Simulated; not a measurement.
**Geometry relaxation of Si47C48 (charge +2) (part 2 of 2)**

Continued. System: Si47C48 (defect cell, 95 atoms in the cell, total charge +2). Method: DFT, PBEsol, PAW, plane waves; cutoff 420 eV, 1×1×1 k-mesh, Fermi–Dirac smearing of 0.01 eV.

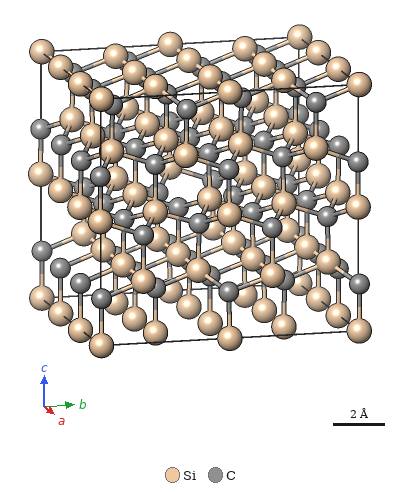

The structure as given in the input (ball-and-stick view of the cell of the calculation, seen slightly off an axis).

Log, continued:
```
--- Forces (eV/Å), atoms counted from 1 ---
  atom   1  Si    -0.00184058     0.00201288     0.00230403
  atom   2  Si     0.00050113     0.00015869     0.00108074
  atom   3  Si    -0.00302879     0.00161738    -0.00298234
  atom   4  Si     0.01059867     0.00161290     0.00399684
  atom   5  Si     0.00113506     0.00054586     0.00199844
  atom   6  Si    -0.00266649     0.00071408    -0.00118144
  atom   7  Si     0.00525257    -0.00045776     0.00037076
  atom   8  Si    -0.00171615     0.00000818    -0.00402664
  atom   9  Si    -0.01221808     0.00025700     0.00636597
  atom  10  Si    -0.00517141     0.00006806     0.00070486
  atom  11  Si     0.00131669     0.00536473     0.00026332
  atom  12  Si    -0.00027139    -0.00088556     0.00016041
  atom  13  Si    -0.00210934     0.00084033    -0.00220851
  atom  14  Si     0.00080953    -0.00094454     0.00077813
  atom  15  Si    -0.00027272     0.00038129    -0.00190871
  atom  16  Si    -0.00185192     0.00234998     0.00068814
  atom  17  Si    -0.00190639    -0.00246076     0.00140044
  atom  18  Si     0.00070515    -0.00032991     0.00147665
  atom  19  Si     0.00147251     0.00125435     0.00109308
  atom  20  Si    -0.00072302    -0.00174236     0.00072365
  atom  21  Si     0.00165276    -0.00130430    -0.00079839
  atom  22  Si    -0.00262124    -0.00062348     0.00171352
  atom  23  Si     0.00064254     0.00152701    -0.00015458
  atom  24  Si    -0.00040463     0.00345298    -0.00289881
  atom  25  Si     0.00125132    -0.00169566    -0.00091247
  atom  26  Si    -0.00194520     0.00044395    -0.00338574
  atom  27  Si     0.00178276     0.00622005     0.00093485
  atom  28  Si     0.00713323     0.00090880     0.00117992
  atom  29  Si     0.00060671     0.00432002     0.00023186
  atom  30  Si    -0.00408809    -0.00254618    -0.00354706
  atom  31  Si    -0.00302047    -0.00353343    -0.00025495
  atom  32  Si    -0.00638801    -0.00423124     0.00755824
  atom  33  Si     0.00170382     0.00177696    -0.00194706
  atom  34  Si     0.00107395     0.00070714     0.00303765
  atom  35  Si    -0.00351965     0.00390484    -0.00230346
  atom  36  Si     0.00302540    -0.00181721    -0.00285226
  atom  37  Si     0.00282287    -0.00210139    -0.00130080
  atom  38  Si     0.00047270     0.00023982    -0.00116302
  atom  39  Si     0.00199997    -0.00112621     0.00004669
  atom  40  Si    -0.00146075    -0.00045746    -0.00373179
  atom  41  Si    -0.00274113    -0.00155846     0.00049696
  atom  42  Si     0.00040325    -0.00034507    -0.00543464
  atom  43  Si     0.00189748     0.00067381    -0.00282184
  atom  44  Si    -0.00081144     0.00258189     0.00435173
  atom  45  Si     0.00115475     0.00128301     0.00191937
  atom  46  Si    -0.00249539    -0.00091848    -0.00004717
  atom  47  Si    -0.00149842    -0.00293515    -0.00164662
  atom  48  C      0.00084489    -0.00210399    -0.00138070
  atom  49  C      0.00057328     0.00333807    -0.00143314
  atom  50  C     -0.00103725    -0.00117839     0.00011589
  atom  51  C      0.00228877    -0.00149359    -0.00057830
  atom  52  C     -0.00142340    -0.00213154    -0.00124087
  atom  53  C      0.00381879    -0.00051787    -0.00019470
  atom  54  C      0.00130493     0.00109866     0.00442065
  atom  55  C     -0.00265083    -0.00113971     0.00250656
  atom  56  C      0.00176726     0.00231342    -0.00092124
  atom  57  C     -0.00186243     0.00138118    -0.00094949
  atom  58  C      0.00074636     0.00167898     0.00136276
  atom  59  C      0.00055203     0.00139484     0.00262115
  atom  60  C      0.00167453    -0.00139360    -0.00048419
  atom  61  C      0.00240742    -0.00451713     0.00271994
  atom  62  C     -0.00078340    -0.00325460     0.00183688
  atom  63  C     -0.00114585     0.00147490    -0.00213426
  atom  64  C      0.00171550    -0.00292137     0.00288493
  atom  65  C      0.00235908     0.00006675     0.00169801
  atom  66  C     -0.00268302    -0.00199236    -0.00278470
  atom  67  C     -0.00318200    -0.00078569     0.00005913
  atom  68  C      0.00226198     0.00225027     0.00387668
  atom  69  C     -0.00091065    -0.00078507    -0.00502144
  atom  70  C      0.00042973     0.00189464    -0.00018603
  atom  71  C      0.00165005    -0.00325890    -0.00148330
  atom  72  C      0.00426828     0.00069300     0.00051725
  atom  73  C      0.00311896     0.00331496     0.00074914
  atom  74  C     -0.00673475    -0.00016569     0.00334993
  atom  75  C      0.00121039    -0.00324753     0.00225582
  atom  76  C     -0.00104909     0.00046064     0.00161738
  atom  77  C      0.01029823    -0.00052145     0.00305509
  atom  78  C     -0.00007531     0.00320023     0.00204979
  atom  79  C      0.00043239     0.00213696    -0.00288258
  atom  80  C     -0.00004130    -0.01354194    -0.00598787
  atom  81  C     -0.00242942    -0.00340877     0.00124355
  atom  82  C     -0.00304535     0.00324389    -0.00074597
  atom  83  C      0.00106364    -0.00218583     0.00181956
  atom  84  C     -0.00047317     0.00040910     0.00179508
  atom  85  C      0.00248367     0.00214997    -0.00240890
  atom  86  C     -0.00229194    -0.00121334     0.00237208
  atom  87  C      0.00183571     0.00109337    -0.00270325
  atom  88  C      0.00045062    -0.00028028    -0.00104830
  atom  89  C      0.00150090    -0.00041464     0.00130512
  atom  90  C      0.00047983     0.00120694     0.00080019
  atom  91  C     -0.00295739     0.00229221    -0.00323515
  atom  92  C     -0.00201837     0.00047334    -0.00496975
  atom  93  C      0.00167024    -0.00001736    -0.00256454
  atom  94  C     -0.00004354     0.00166640    -0.00021929
  atom  95  C     -0.00103656     0.00007156     0.00109640
  max |Σ_I F_I| component: 6.11e-5 eV/Å
--- Charged-cell corrections in eV (Makov–Payne, q = +2.000 e, ε = 9.700) ---
  F (periodic)     = -41083.911630  (uncorrected; the corrections below are reported, never added to it)
  E_corr1          = +0.840110  (monopole, q²α_M/2εL)
  F Makov-Payne    = -41083.071520  (F + E_corr1; no measured alignment; for a localised charge, not one spread in a band: unchecked)
--- Band table (eV) ---
  k-point 0: bands = ["-6.1863", "-5.1565", "-5.1301", "-5.0241", "-4.9722", "-4.8075", "-4.6925", "-4.0139", "-3.9944", "-3.9778", ... 74 levels left out ..., "3.7310", "3.8604", "3.9127", "4.0031", "4.0318", "4.0440", "4.0688", "4.1023", "4.1048", "4.1412", "4.1536", "4.3564", "4.3566", "4.3574", "4.4629", "4.5659", "4.7331", "4.8767", "4.8886", "4.9077", "4.9467", "4.9874", "5.0035", "5.1712", "5.2416", "5.2588", "5.3657", "5.4688", "5.5776",
      "5.6503", "5.7084", "5.7903", "5.8509", "5.8893", "5.8920", "5.9451", "5.9633", "5.9858", "6.0380", "6.0649", "6.0853", "6.1581", "6.1774", "6.2763", "6.3043", "6.3535", "6.3592", "6.3666", "6.4017", "6.4429", "6.4843", "6.4884", "6.5247", "6.5527", "6.6147", "6.6695", "6.6800", "6.7049", "6.7170", "6.7307", "6.7663", "6.7781", "6.7933", "6.8183", "6.8744", "6.8794", "6.9841", "7.0237", "7.0461",
      "7.0987", "7.1023", "7.2931", "7.3394", "7.4069", "7.5263", "7.5572", "7.5638", "7.5903", "7.6078", "7.6760", "7.6789", "7.7019", "7.7203", "7.7319", "7.8069", "7.8484", "7.8607", "7.8883", "7.9865", "7.9897", "8.0814", "8.1124", "8.3078", "8.3237", "8.3261", "8.4401", "8.4412", "8.5293", "8.5590", "8.5969", "8.6757", "8.7068", "9.0573", "9.1481", "9.2066", "9.5904", "9.6524", "9.7887", "11.4949",
      "11.6623", "12.2910", "12.3459", "12.3999", "12.4775", "12.5227", "12.6021", "12.7125", "12.7202", "13.0504", "13.0989", "13.2068", "13.2376", "13.2788", "13.2961", "13.4748", "13.5195", "13.7538", "13.9422", "13.9777", "14.0178", "14.0964", "14.1237", "14.1595", "14.2172", "14.2345", "14.2724", "14.3485", "14.3627", "14.4515", "14.4529", "14.4996", "14.5577", "14.5778", "14.6123", "14.6412", "14.7319", "14.7871", "14.7946", "14.8112",
      "14.8786", "14.8921", "14.9393", "14.9831", "15.0258", "15.0631", "15.1048", "15.2206", "15.2434", "15.4167", "15.5184", "15.5418", "15.5793", "15.7149", "15.8669", "15.9281", "15.9529", "15.9769", "15.9976", "16.0776", "16.2372", "16.2561", "16.2684", "16.3650", "16.3790", "16.4619", "16.5268", "16.5555", "16.6068", "16.6108", "16.6788", "16.6947", "16.7142", "16.7374", "16.8383", "16.8914", "16.9582", "16.9643", "16.9856", "16.9886",
      "16.9971", "17.0078", "17.0771", "17.1923", "17.2222", "17.2692", "17.3043", "17.3204", "17.3638", "17.3941", "17.4583"]
--- Relaxed structure (5 steps of the walk, 4 accepted, 0 SCFs on fresh bases) ---
  F+E_penalty+E_count = -41083.91163028 eV   max|allowed force component| = 1.354e-2 eV/Å
  atoms:
    - { symbol: Si, position: [0.0002542464293753408, 0.9987957581602385, 0.5016553441788385] }
    - { symbol: Si, position: [0.3334829566733629, 0.9985153313235041, 0.5004323901426153] }
    - { symbol: Si, position: [0.16889285628229359, 0.24815507175842036, 0.5026319087403905] }
    - { symbol: Si, position: [1.0009238533673406, 0.5048408674118414, 0.5037379128627512] }
    - { symbol: Si, position: [0.6667029070403504, 0.9988155630315381, 0.5016476923179484] }
    - { symbol: Si, position: [0.49806978656297135, 0.24816974219811413, 0.5026148019749019] }
    - { symbol: Si, position: [0.1646019757622614, 0.7487575659840493, 0.5024449343079707] }
    - { symbol: Si, position: [0.8334791261940616, 0.24839804226180004, 0.5008230543915894] }
    - { symbol: Si, position: [0.6660313829334165, 0.5048482038223598, 0.503716520485097] }
    - { symbol: Si, position: [0.5023639523666934, 0.7487668336676341, 0.5024331279693554] }
    - { symbol: Si, position: [0.8334708213670453, 0.7517684072904276, 0.5008926578449422] }
    - { symbol: Si, position: [0.00041012783005684556, 0.16714146645509906, 0.2487126149755862] }
    - { symbol: Si, position: [0.3334768724424579, 0.16659163784429623, 0.24877223257607545] }
    - { symbol: Si, position: [0.16638770647840145, 0.4169195898352958, 0.24759837178261881] }
    - { symbol: Si, position: [-0.0002894614094944247, 0.6674469118459561, 0.24849374569012841] }
    - { symbol: Si, position: [0.6665327405276873, 0.16713124900159487, 0.24869914358742867] }
    - { symbol: Si, position: [0.500533870255882, 0.41693197346614047, 0.24759911841459717] }
    - { symbol: Si, position: [0.3334681395464701, 0.6676552498567779, 0.24815256035500072] }
    - { symbol: Si, position: [0.16691576598878682, 0.9169760602222162, 0.24892568095072032] }
    - { symbol: Si, position: [0.8334696528640528, 0.41630779552892444, 0.2470261847961311] }
    - { symbol: Si, position: [0.667225433000501, 0.6674461943102945, 0.24847629595356024] }
    - { symbol: Si, position: [0.5000363155360266, 0.9169785413825727, 0.24890815797089685] }
    - { symbol: Si, position: [0.8334716414299363, 0.9178736903304878, 0.24952818932001358] }
    - { symbol: Si, position: [0.1666720681239542, 0.0819558026568757, 0.7504847985687965] }
    - { symbol: Si, position: [0.99989865786549, 0.3328338326164495, 0.7496614383099449] }
    - { symbol: Si, position: [0.5002886218159117, 0.08197274890947434, 0.7504841528668585] }
    - { symbol: Si, position: [0.3334682354777361, 0.3297364974312195, 0.7491430956923539] }
    - { symbol: Si, position: [0.1639183888379897, 0.5850863760358976, 0.7493202809696332] }
    - { symbol: Si, position: [-0.000606491637110257, 0.8337296073148265, 0.7506587130483291] }
    - { symbol: Si, position: [0.8334930171731303, 0.08298210464907542, 0.7502028630197253] }
    - { symbol: Si, position: [0.6670453913343805, 0.33284912678778555, 0.7496496566812293] }
    - { symbol: Si, position: [0.5030566832375418, 0.5851226375667545, 0.749277650807663] }
    - { symbol: Si, position: [0.33347245572820516, 0.8332526072825245, 0.7499051926842718] }
    - { symbol: Si, position: [0.8334810836253493, 0.5843752372364541, 0.7510208349432828] }
    - { symbol: Si, position: [0.6675856829147228, 0.8337533465568765, 0.7506666464450897] }
    - { symbol: Si, position: [-6.701431537479169e-5, -0.0001598268203566659, 0.00020220422236575785] }
    - { symbol: Si, position: [0.3334600827820076, 0.9997390641832781, 0.0001465648351572889] }
    - { symbol: Si, position: [0.166166469094824, 0.24899635208374213, 0.998787034165666] }
    - { symbol: Si, position: [-0.0005541859455167172, 0.49960621517807524, 0.9988092709455366] }
    - { symbol: Si, position: [0.6670017430695114, 0.9998380402909839, 1.0001992856366244] }
    - { symbol: Si, position: [0.5007809826638524, 0.24901127752180865, 0.9987739746779934] }
    - { symbol: Si, position: [0.3334607692929661, 0.49979256390440807, -0.0016966798094753448] }
    - { symbol: Si, position: [0.16653655601760628, 0.75062910500071, -0.0010325416872905275] }
    - { symbol: Si, position: [0.8334776821878688, 0.24916755918922034, -0.0005350391238204021] }
    - { symbol: Si, position: [0.6674714303023339, 0.49959333924982163, 0.9987953165193018] }
    - { symbol: Si, position: [0.5004016867420815, 0.7506370730128222, -0.0010552480060195125] }
    - { symbol: Si, position: [0.8334797670386841, 0.7503476712885205, 1.0004732289198006] }
    - { symbol: C, position: [0.0003178917696951433, 0.0001558262661968147, 0.187469542301637] }
    - { symbol: C, position: [0.33347036246539274, 0.9997373540773637, 0.18730811110940757] }
    - { symbol: C, position: [0.16738627985263488, 0.2500558668640528, 0.1867371916418714] }
    - { symbol: C, position: [1.0002360756360817, 0.5005419459733783, 0.18637406683692176] }
    - { symbol: C, position: [0.6666318028779532, 1.0001532828458684, 0.1874596624770876] }
    - { symbol: C, position: [0.49954283653795545, 0.25006046696433426, 0.1867346930889511] }
    - { symbol: C, position: [0.3334541511668113, 0.5000779483912462, 0.18749223367589776] }
    - { symbol: C, position: [0.16650221141711857, 0.7497073440230813, 0.1864382516885063] }
    - { symbol: C, position: [0.833464094460287, 0.24963916775955977, 0.18689203392663506] }
    - { symbol: C, position: [0.6666911920790446, 0.5005258040985204, 0.1863715150409514] }
    - { symbol: C, position: [0.5004428122964111, 0.7496939176700221, 0.18642748047577515] }
    - { symbol: C, position: [0.8334694429754328, 0.7506758724164715, 0.18716496984678782] }
    - { symbol: C, position: [0.9999842339534672, 1.0001242823180763, 0.6876735015998685] }
    - { symbol: C, position: [0.33347107235690016, -0.0002509620052891977, 0.6873716341631813] }
    - { symbol: C, position: [0.16657007735740925, 0.2491733320390008, 0.6881817961462044] }
    - { symbol: C, position: [0.9992368779844546, 0.5004138163548452, 0.6884566761489991] }
    - { symbol: C, position: [0.6669667822624462, 0.00014611138514722833, 0.6876566011819404] }
    - { symbol: C, position: [0.5003657308172869, 0.2491692923325856, 0.6881730173404111] }
    - { symbol: C, position: [0.3335047137221184, 0.5001251188515421, 0.7115360555368199] }
    - { symbol: C, position: [0.1661705421354713, 0.7506624519020603, 0.6881876816280863] }
    - { symbol: C, position: [0.8334639523079167, 0.25004464321597675, 0.6870561258608247] }
    - { symbol: C, position: [0.6677390714075657, 0.5004335088512646, 0.6884515222597622] }
    - { symbol: C, position: [0.5008087900593376, 0.7506827820263924, 0.6881812769413441] }
    - { symbol: C, position: [0.8334750019079855, 0.7503997120534817, 0.6875584964690076] }
    - { symbol: C, position: [0.0012146003478190463, 0.16693455636146878, 0.4377300228146365] }
    - { symbol: C, position: [0.33346524698319546, 0.16598760959107206, 0.43782571115931695] }
    - { symbol: C, position: [0.1499777909473663, 0.40947697890185975, 0.4329684904572771] }
    - { symbol: C, position: [-0.0012065736304364065, 0.6685061234595893, 0.4375575217283212] }
    - { symbol: C, position: [0.6657207083603945, 0.1669470844568141, 0.43771204114137424] }
    - { symbol: C, position: [0.5169102136518573, 0.40951412292599837, 0.43297928512758294] }
    - { symbol: C, position: [0.3334828892514883, 0.6844375471472879, 0.43270066526916406] }
    - { symbol: C, position: [0.16665793266509707, 0.9168103975808884, 0.43778844184033944] }
    - { symbol: C, position: [0.8334760641066744, 0.41532826753770685, 0.4359667435124792] }
    - { symbol: C, position: [0.6681661937667299, 0.6685091247238053, 0.43754605699389754] }
    - { symbol: C, position: [0.5003148956863931, 0.9168135618399683, 0.437766848968379] }
    - { symbol: C, position: [0.8334714077620845, 0.9189190320806887, 0.4382246167882114] }
    - { symbol: C, position: [0.16670761883212543, 0.08212850270474022, 0.9385146659555959] }
    - { symbol: C, position: [0.999898126927223, 0.3325157658383169, 0.9380878904184585] }
    - { symbol: C, position: [0.5002389601220769, 0.0821385554500301, 0.9385139898785537] }
    - { symbol: C, position: [0.33346018992816356, 0.3318625318089038, 0.9394496186277342] }
    - { symbol: C, position: [0.16612411732780494, 0.5830327019435115, 0.9390812443881906] }
    - { symbol: C, position: [-9.230886819389774e-5, 0.8330188215876357, 0.9385240687139134] }
    - { symbol: C, position: [0.8334699629307646, 0.08250912608876464, 0.9382678543739046] }
    - { symbol: C, position: [0.6670515629085934, 0.33251409277634386, 0.9380807499710706] }
    - { symbol: C, position: [0.5008077264258942, 0.583030901075841, 0.939080278665945] }
    - { symbol: C, position: [0.33346017991560434, 0.8326954549984397, 0.9383061153977081] }
    - { symbol: C, position: [0.8334629817774796, 0.5831939359088041, 0.938580840409038] }
    - { symbol: C, position: [0.6670400791685398, 0.8330202104195035, 0.9385247630898473] }
--- Löwdin populations: 95 sites ---
  site symbol       q [e]
     0     Si      2.9315
     1     Si      2.9251
     2     Si      2.9224
     3     Si      2.9430
     4     Si      2.9315
     5     Si      2.9225
     6     Si      2.9236
     7     Si      2.9303
     8     Si      2.9431
     9     Si      2.9236
    10     Si      2.9234
    11     Si      2.9398
    12     Si      2.9361
    13     Si      2.9376
    14     Si      2.9355
    15     Si      2.9397
    16     Si      2.9376
    17     Si      2.9387
    18     Si      2.9392
    19     Si      2.9390
    20     Si      2.9355
    21     Si      2.9392
    22     Si      2.9392
    23     Si      2.9384
    24     Si      2.9347
    25     Si      2.9385
    26     Si      2.9283
    27     Si      2.9257
    28     Si      2.9392
    29     Si      2.9388
    30     Si      2.9347
    31     Si      2.9257
    32     Si      2.9355
    33     Si      2.9359
    34     Si      2.9392
    35     Si      2.9218
    36     Si      2.9215
    37     Si      2.9258
    38     Si      2.9245
    39     Si      2.9218
    40     Si      2.9258
    41     Si      2.9195
    42     Si      2.9239
    43     Si      2.9227
    44     Si      2.9245
    45     Si      2.9239
    46     Si      2.9208
    47      C      4.9541
    48      C      4.9561
    49      C      4.9422
    50      C      4.9418
    51      C      4.9541
    52      C      4.9422
    53      C      4.9145
    54      C      4.9418
    55      C      4.9578
    56      C      4.9418
    57      C      4.9418
    58      C      4.9549
    59      C      4.9605
    60      C      4.9554
    61      C      4.9606
    62      C      4.9629
    63      C      4.9605
    64      C      4.9605
    65      C      4.6943
    66      C      4.9633
    67      C      4.9547
    68      C      4.9629
    69      C      4.9633
    70      C      4.9628
    71      C      4.9179
    72      C      4.9521
    73      C      4.6800
    74      C      4.9601
    75      C      4.9179
    76      C      4.6801
    77      C      4.7062
    78      C      4.9282
    79      C      4.8500
    80      C      4.9602
    81      C      4.9281
    82      C      4.9552
    83      C      4.9667
    84      C      4.9630
    85      C      4.9666
    86      C      4.9345
    87      C      4.9386
    88      C      4.9656
    89      C      4.9664
    90      C      4.9631
    91      C      4.9384
    92      C      4.9632
    93      C      4.9691
    94      C      4.9656
  spilling = 0.009763 (of n_electrons = 378.000000)
```

Results in brief:

| quantity | value |
| --- | --- |
| outcome | converged |
| electrons treated | 378 |
| free energy | −41083.9116 eV |
| Fermi energy | 9.399 eV |
| largest force (length of the vector) at the end | 0.015 eV/Å |
| hardware | 1 × NVIDIA GB300, 8 threads of Arm Neoverse-V2, shared host |
| wall time | 5 s (CPU time 9.5 s) |
| peak memory | 1.8 GiB |

The k-point mesh may be coarse for a cell of this size, so the results may not be converged.
